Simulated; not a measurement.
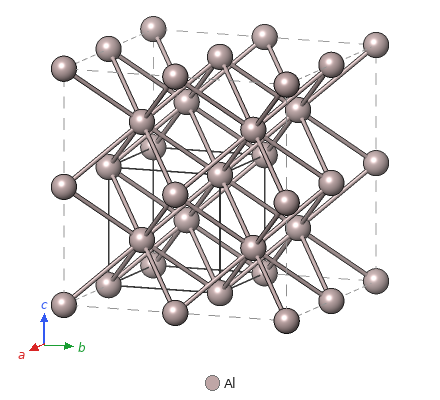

Al (Im-3m, No. 229): the geometry given to an electronic-structure calculation, possibly off equilibrium; the starting structure was generated, so it need not be a known form of this composition.

```cif
data_structure
_symmetry_space_group_name_H-M 'Im-3m'
_symmetry_Int_Tables_number 229
_cell_length_a 3.2360
_cell_length_b 3.2360
_cell_length_c 3.2360
_cell_angle_alpha 90.000
_cell_angle_beta 90.000
_cell_angle_gamma 90.000
_cell_volume 33.89
loop_
_atom_site_label
_atom_site_type_symbol
_atom_site_symmetry_multiplicity
_atom_site_Wyckoff_symbol
_atom_site_fract_x
_atom_site_fract_y
_atom_site_fract_z
_atom_site_occupancy
Al1 Al 2 a 0.00000 0.00000 0.00000 1
```

What will a dark-field STEM-like image along [110] show? Simulation: incoherent imaging, intensity Z^1.7 per atom, probe width 0.90 Å, thin sample. The probe carries 15 % of its weight in a tail 2.5 times as wide. Shot noise was added.

Answer. The columns repeat on a rectangular net of 1.62 × 2.29 Å (plane group p2mm). All columns are alike (Al). The shortest distance between visible columns is 1.62 Å in projection. Along the beam the structure repeats every 4.58 Å (by the cell; the image doesn't show it).

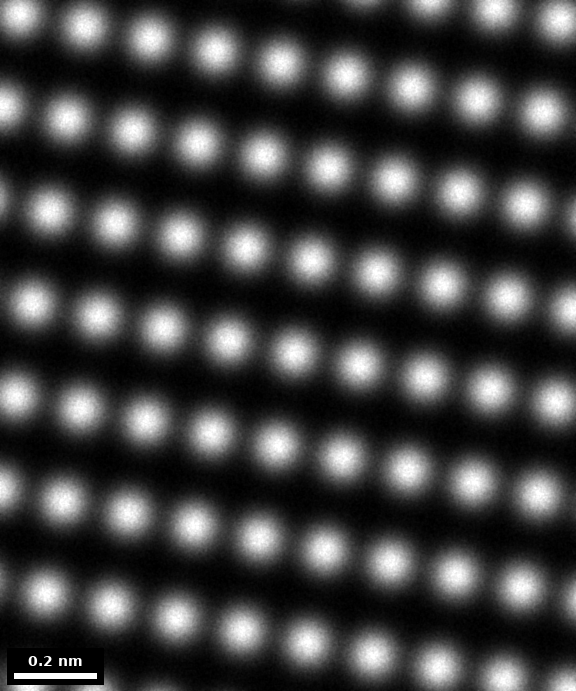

The simulated image.

The PBE single point behind this needed 5.9 s of wall time on 2 threads (processor not recorded). The program was a development build.
